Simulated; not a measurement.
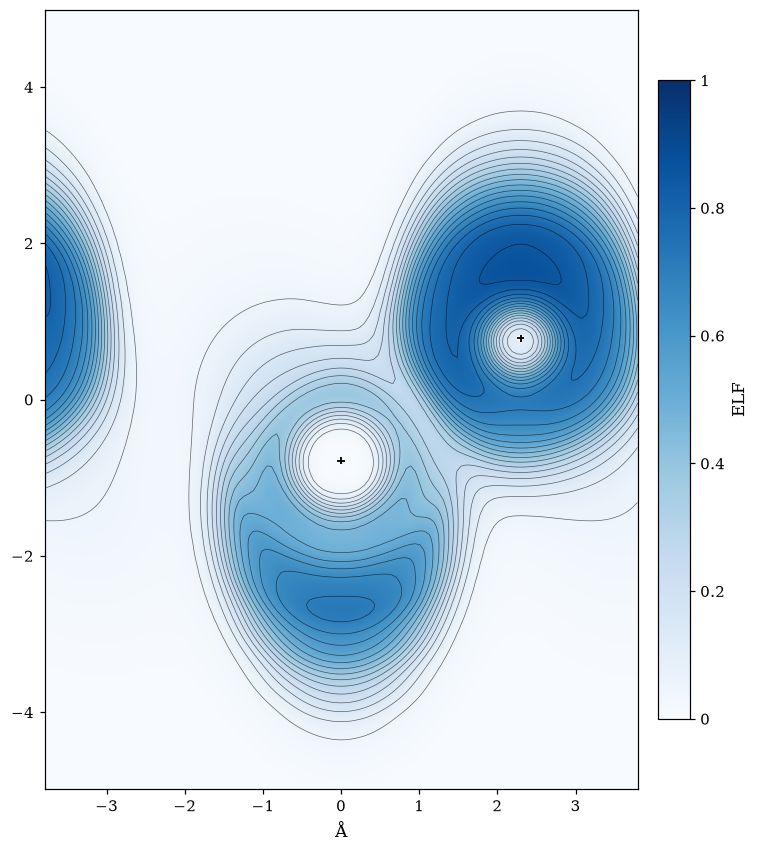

The ELF on a plane through atoms (crosses mark nuclei in the plane).

All numbers below come from DFT PBEsol, scalar-relativistic, plane waves, PAW.

Candidates:
A. PbSe (slab), a = 3.98 Å, b = 3.98 Å, c = 26.92 Å, α = 90.00°, β = 90.00°, γ = 120.00°. 
B. InTe, a = 4.36 Å, b = 4.36 Å, c = 10.65 Å, α = 90.00°, β = 90.00°, γ = 120.00°. Space group R-3m; a generated structure, not necessarily the stable one; computed without spin polarisation.

**Which candidate gave the map?**

Candidate A: PbSe on the (110) plane of the calculation cell, a cut from vacuum to vacuum, which holds Pb and Se. Pb–Se (2.78 Å): the ELF is about 0.45 at the midpoint and 0.25 at its lowest between the atoms.

Timing: of two timed runs behind this (PBEsol cell relaxation), the shorter took 10 s of wall time and the longer 1.7 min, on 1 to 4 threads of Arm Neoverse V1 or Arm Neoverse V2. Shared hosts; development build.
